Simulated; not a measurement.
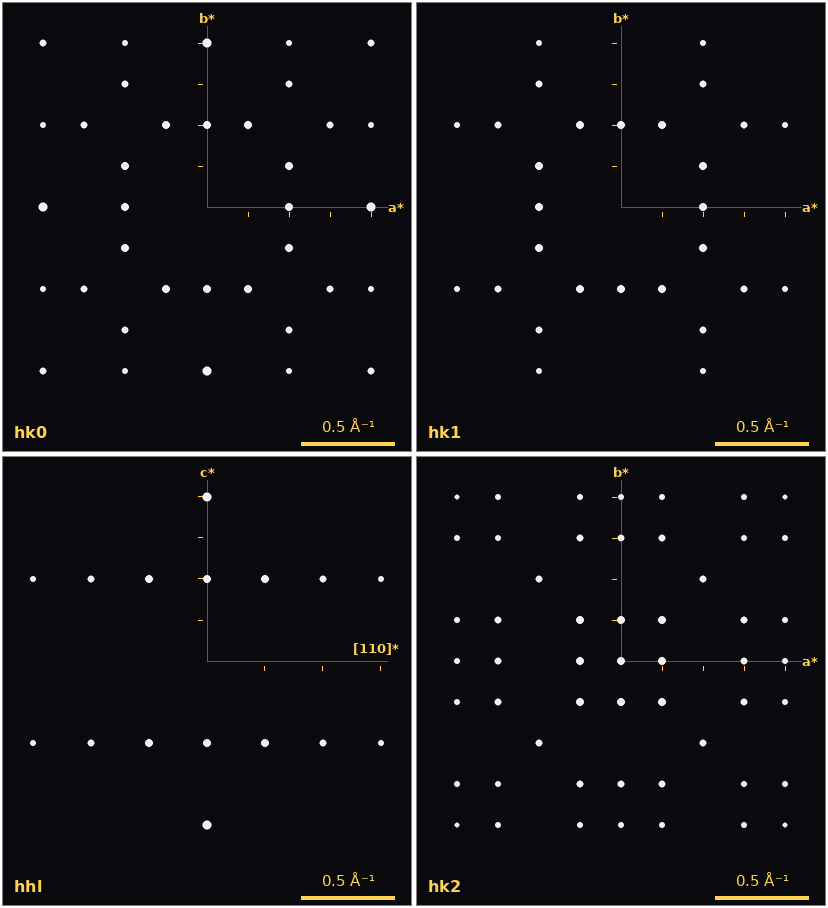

Four undistorted layers of reciprocal space, calculated for a single crystal (X-rays, kinematic |F|², B = 0.5 Å²). Tick marks count the reciprocal lattice steps of the conventional cell along each axis.

The compound is Ni. Structure: the end point of a relaxation with the program, DFT, RPBE, plane waves (420 eV) with PAW, scalar-relativistic; the starting structure was generated, so it need not be a known form of this composition.

Q: What cell do the layers give?

A: a* = 0.222, b* = 0.222, c* = 0.222 Å⁻¹; the cell is cubic with a = 4.51 Å.

Q: Which reflection conditions do the layers show?

A: Reflections are present only under these conditions. hkl: no condition; hk0: no condition; hhl: l = 2n; h00: h = 2n. The lattice is primitive (P). Further gaps, such as 0 4 1, 4 0 1, 1 4 0, come from atoms on special positions, not from the group's general conditions. A few very weak reflections are below the display threshold.

Q: Which space groups fit?

A: The intensities have Laue symmetry m-3m (the hk0 layer shows 4mm, hk1 shows 4mm). With these conditions the candidates are P-43n (No. 218), Pm-3n (No. 223). Diffraction geometry alone does not choose among them; the structure has Pm-3n.

The RPBE relaxation behind this (8 atoms in its input) needed 11 s of wall time on 4 threads of Arm Neoverse V1, with a peak memory of 0.54 GiB. The command was `dft run input.yaml --threads 4 --pin off --max-ram 8192MiB --backend cpu --events-out ev --progress --plain --runs-dir out`. The host was shared, and the program was a development build.
